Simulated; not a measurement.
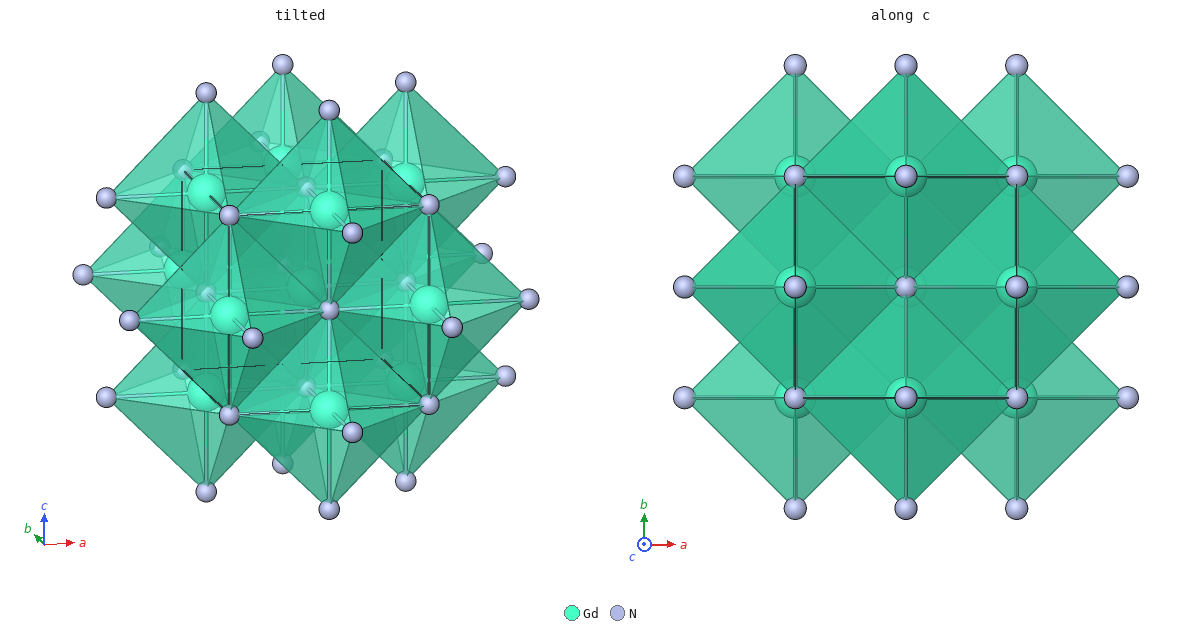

A polyhedral picture of a crystal structure, seen slightly off an axis and along the c axis. Thin lines show the conventional unit cell, with boundary atoms drawn in all their periodic places. A few atoms beyond the faces are included.

GdN, rock salt (NaCl type), space group Fm-3m (No. 225), a = 4.986 Å, b = 4.986 Å, c = 4.986 Å, α = 90.00°, β = 90.00°, γ = 90.00°. Its origin is a structure type known for this compound. Earlier steps of the study, as a rule a relaxation of our own, may have changed the cell and positions, so they can lie some per cent off the listed ones. It went into a calculation with the program.

This one geometry was computed with an electronic-structure code (DFT, plane waves, PAW) at five levels of theory: LDA, PBE, PBE with spin-orbit coupling, PBEsol and r2SCAN.

Which level gives the highest pressure at this volume, and what does that say about its equilibrium volume?

Highest: PBE (-0.1 GPa) and PBE with spin-orbit coupling (-0.4 GPa), which points to the largest equilibrium volume. Lowest, with the smallest volume: LDA (-9.5 GPa). Levels within 0.5 GPa of each other can't be told apart.

How does the band gap change with the level of theory?

All levels give a metal.

Collect the results in a table.

| level | cutoff (eV) | k-mesh of the run's cell | gap (eV) | pressure (GPa) | absolute moment (μB/atom) |
| --- | --- | --- | --- | --- | --- |
| LDA | 420 | 12×12×12 | metal | -9.5 | 3.58 |
| PBE | 420 | 12×12×12 | metal | -0.1 | 3.60 |
| PBE with spin-orbit coupling | 420 | 12×12×12 | metal | -0.4 | 3.57 |
| PBEsol | 420 | 12×12×12 | metal | -5.6 | 3.60 |
| r2SCAN | 500 | 12×12×12 | metal | -1.1 | 3.64 |

Gaps are taken on the k-mesh or band path of each run.

Run times: 5 timed runs behind this (inputs of 2 atoms) took 4.3 to 57 s of wall time each (median 11 s), on 2 threads of Intel Xeon Platinum 8259CL (Skylake/Cascade Lake). For example: PBEsol single point, 4.3 s; LDA single point, 4.9 s; r2SCAN single point, 11 s; PBE single point with spin-orbit coupling, 57 s. The times give a sense of scale, and aren't a controlled comparison. The hosts were shared with other jobs. The program was a development build.
